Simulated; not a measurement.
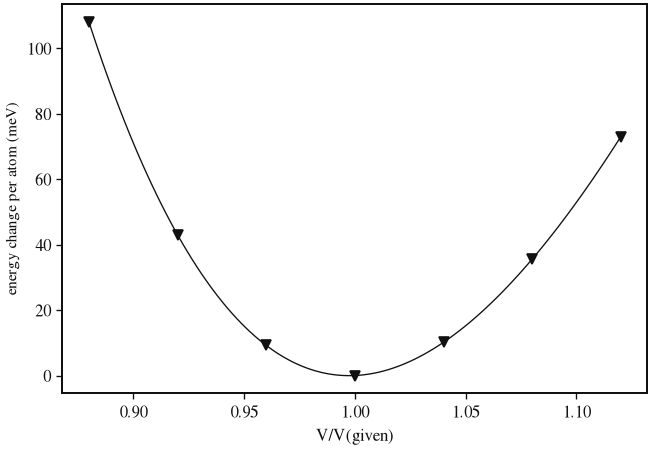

The picture above shows the energy change per atom against V/V(given).

Calculation: plane-wave DFT, scalar-relativistic PAW made under PBE with cores redone for the functional, no dispersion; the given relaxed cell is scaled uniformly, energy at zero smearing counts from the unscaled cell, pressure at the given Fermi-Dirac smearing is positive in compression. Level: BLYP, no spin polarisation.

> For which of these solids was it computed?
A. Pb, P6_3/mmc (No. 194), 34.8 Å³/atom
B. Sc, Fd-3m (No. 227), 40.9 Å³/atom
C. Ni, P6_3/mmc (No. 194), 11.5 Å³/atom

C, Ni: energy change per atom from 0 meV to 108 meV, V0 11.42 Å³/atom, B0 171 GPa. The others give: Sc, energy change per atom from −2.11 meV to 19.80 meV, V0 38.61 Å³/atom, B0 5.58 GPa; Pb, energy change per atom from 0.00 meV to 53.45 meV, V0 34.46 Å³/atom, B0 31.3 GPa.

For Ni, limits of the calculation: held non-magnetic: a magnetic state may lie lower.

Run times: 21 timed runs behind this (BLYP equation of state; inputs of 2 atoms) needed 1.3 to 3.5 s of wall time each (median 2.2 s), on 2 threads of Arm Neoverse V1 (where recorded). Some hosts were shared, so the times are rough. The program was a development build.
